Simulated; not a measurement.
## Electronic structure of SiO2 in real space

```cif
data_structure
_symmetry_space_group_name_H-M 'P 1'
_symmetry_Int_Tables_number 1
_cell_length_a 4.5283
_cell_length_b 4.5283
_cell_length_c 4.5283
_cell_angle_alpha 90.000
_cell_angle_beta 90.000
_cell_angle_gamma 90.000
_cell_volume 92.86
loop_
_atom_site_label
_atom_site_type_symbol
_atom_site_fract_x
_atom_site_fract_y
_atom_site_fract_z
_atom_site_occupancy
Si1 Si 0.00000 0.00000 0.00000 1
Si2 Si 0.50000 0.50000 0.00000 1
Si3 Si 0.50000 0.00000 0.50000 1
Si4 Si 0.00000 0.50000 0.50000 1
O1 O 0.25000 0.25000 0.25000 1
O2 O 0.75000 0.75000 0.25000 1
O3 O 0.75000 0.25000 0.75000 1
O4 O 0.25000 0.75000 0.75000 1
O5 O 0.75000 0.25000 0.25000 1
O6 O 0.25000 0.75000 0.25000 1
O7 O 0.25000 0.25000 0.75000 1
O8 O 0.75000 0.75000 0.75000 1
```

Space group Fm-3m; started from the fluorite prototype, which need not be the ambient phase.

Method: DFT, r2SCAN, plane waves, PAW.

In a PAW calculation such maps are meaningful between the atoms, not at the nuclei.

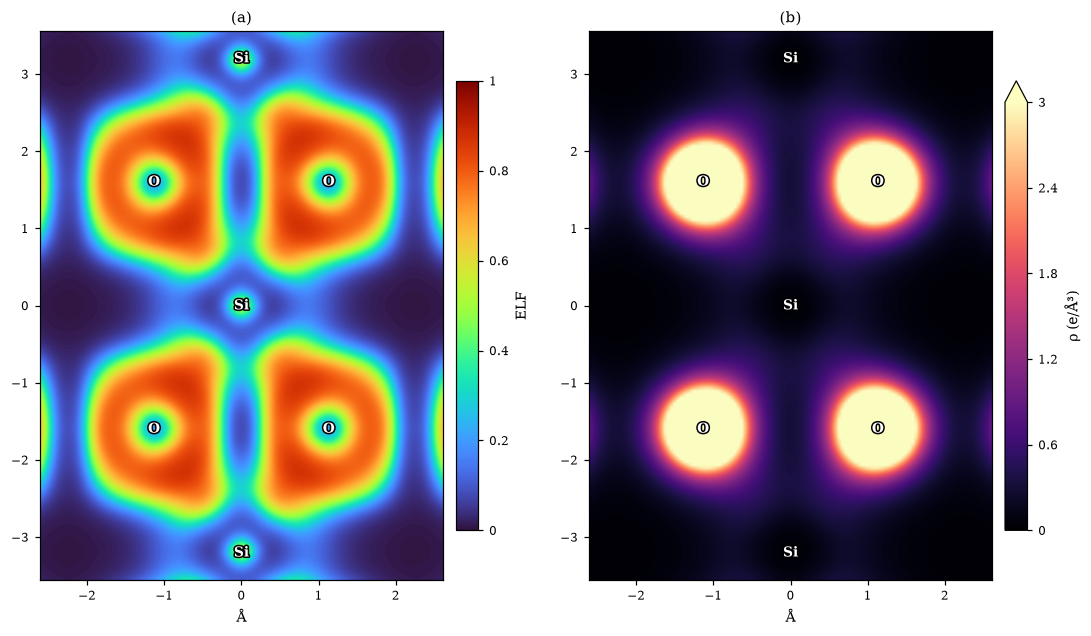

Figure 1. (a) ELF; (b) valence pseudo-density on the (101) plane of the conventional cell.

Q: Describe what can be read from this map.

A:
- The plane passes through Si and O nuclei.
- Si–O (1.96 Å): ρ at the midpoint is about 0.65 e/Å³; the ELF peaks at about 0.85 between the atoms.
- Between the atoms the lowest density in this plane is 0.03 e/Å³.

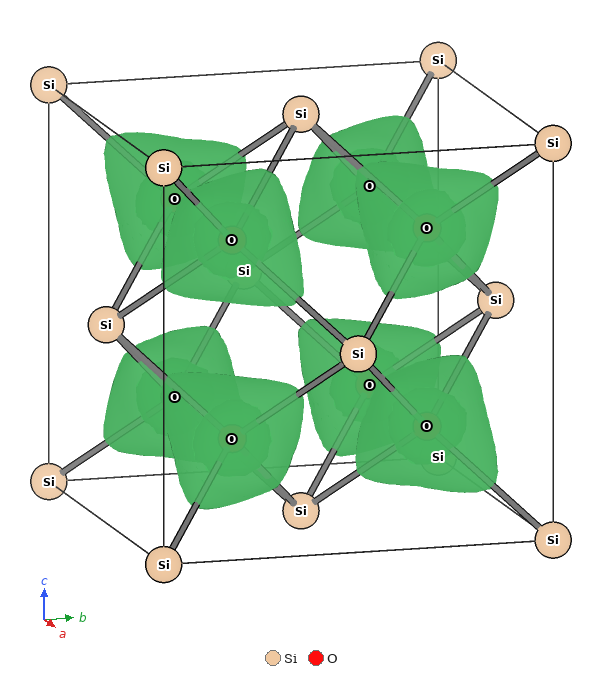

Figure 2. Isosurface of the ELF at 0.75 (green), seen slightly off an axis. Only the valence region is drawn (cores and ρ < 0.01 e/Å³ removed). Sticks mark near contacts.

Q: Describe the localisation domains.

A: The ELF exceeds this value in eight regions on O in which the atom's valence shell and bonds are merged, counted in one cell of 12 atoms. Regions shared between cells count once.

Q: Does the calculation make it a metal, or give it a gap?

A: It is gapped, with a Kohn–Sham gap of 2.7 eV on the k-point mesh (the band edges may lie off the mesh, which would make the gap smaller).

The r2SCAN single point behind this (3 atoms in its input) needed 1.5 s of wall time on 2 threads of Arm Neoverse V1. The command was `dft run input.yaml --threads 2 --pin off --max-ram 2211MiB --backend cpu --events-out ev --progress --plain --runs-dir out`. The host was shared, so the time is rough. The program was a development build.
